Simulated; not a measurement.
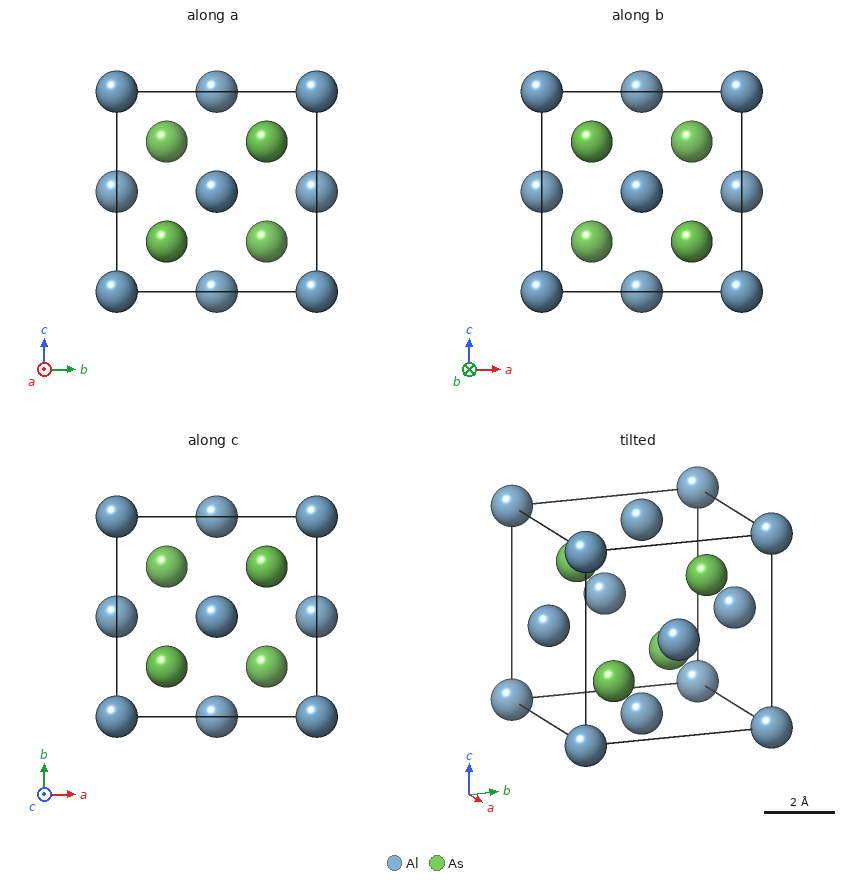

View along the a axis, along the b axis, along the c axis and slightly off an axis, drawn as a spheres-only model. The conventional unit cell is drawn as a box.

Lattice parameters: a = 5.729 Å, b = 5.729 Å, c = 5.729 Å, α = 90.00°, β = 90.00°, γ = 90.00°.

### Give the atomic positions as a table of Wyckoff sites.

Space group F-43m (No. 216).
| atom | site | x | y | z |
| --- | --- | --- | --- | --- |
| Al | 4a | 0.0000 | 0.0000 | 0.0000 |
| As | 4d | 0.2500 | 0.2500 | 0.7500 |

The cell started as a structure type filled with these elements by a generator (whether the compound takes this form wasn't checked). Earlier steps of the study may have refined or changed the cell and positions. The program was used for an electronic-structure calculation on it.

Timing: the run behind this (2 atoms in its input) took 9 s of wall time on one thread (processor not recorded). The program was a development build.
